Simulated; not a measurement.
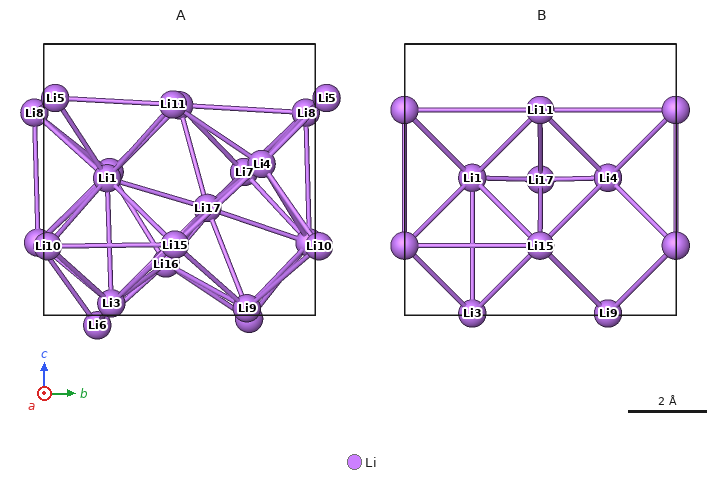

Two geometries of a defect cell of composition Li, drawn at one scale. One is the start of a relaxation, the other its converged end. Style: ball-and-stick. Shown: the cell of the calculation, reduced to other axes (origin shifted), along the a axis. Lengths and directions refer to the drawn axes.

Computed with DFT PBE-D3(BJ), scalar-relativistic, plane waves, PAW. Settings: plane-wave cutoff 420 eV; k-point mesh 3 × 3 × 3; occupations gaussian; smearing width 0.15 eV; no spin polarisation; atoms relaxed in a fixed cell; force threshold 0.03 eV/Å; at most 60 steps.

Which one is relaxed?

Structure A is the relaxed one. It is an interstitial Li in bcc Li. The run was meant to prepare an end point of a later path (interstitial hop) calculation, from a guessed geometry; whether the relaxed structure still is that end point isn't judged here. A Li atom moves most: 1.02 Å along [0 1 −1]. The cell doesn't change. Among the contacts that change: Li–Li 3.022 → 4.825 Å, Li–Li 3.975 → 2.921 Å, Li–Li 3.947 → 2.924 Å, Li–Li 1.949 → 2.807 Å. Among the angles between lasting bonds that change: Li–Li–Li 103.4° → 169.4°, Li–Li–Li 135.2° → 177.8°, Li–Li–Li 141.0° → 103.2°. Over 10 accepted moves (11 points after the start) the energy falls by 1.725 eV per cell of the calculation. Largest force component: 1.6 eV/Å at the start, 0.0063 eV/Å at the end. 1 step only repeated the SCF at the same geometry.

Limits of the set-up: the periodic images lie only 7.0 Å apart, so the values are limited by the cell's size.

The PBE-D3(BJ) relaxation behind this (17 atoms in its input) needed 2.5 min of wall time on 2 threads of Arm Neoverse N1, with a peak memory of 0.56 GiB. Launch command: `dft run input.yaml --threads 2 --pin off --max-ram 5120MiB --backend cpu --events-out ev --progress --plain --runs-dir out`. The host was shared with other jobs. The program was a development build.
